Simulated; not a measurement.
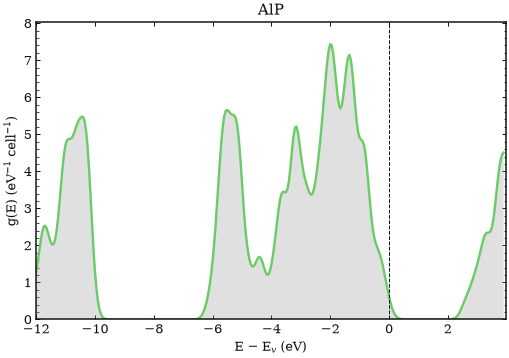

Density of states of AlP, space group P6_3mc (No. 186), 8 atoms in the cell, 4H polytype type. DFT, HSE06, plane waves, PAW, no spin polarisation, 6×6×2 k mesh. Energies are counted from the top of the valence band. The curve is built from the levels of the k mesh with Gaussians 0.4 eV wide, which also blur the band edges.

There is a gap; over the k points computed it is 2.61 eV (indirect; the smallest direct gap is 3.42 eV). The upper group of valence states starts about 6.1 eV under the valence-band top, with a gap beneath it; it holds about 24 electrons a cell.

Cost: the HSE06 single point behind this (8 atoms in its input) took 39 s of wall time on one NVIDIA H100 GPU, with 2 threads of AMD EPYC 7R13 (Zen 3). The host was shared with other jobs. The program was a development build.
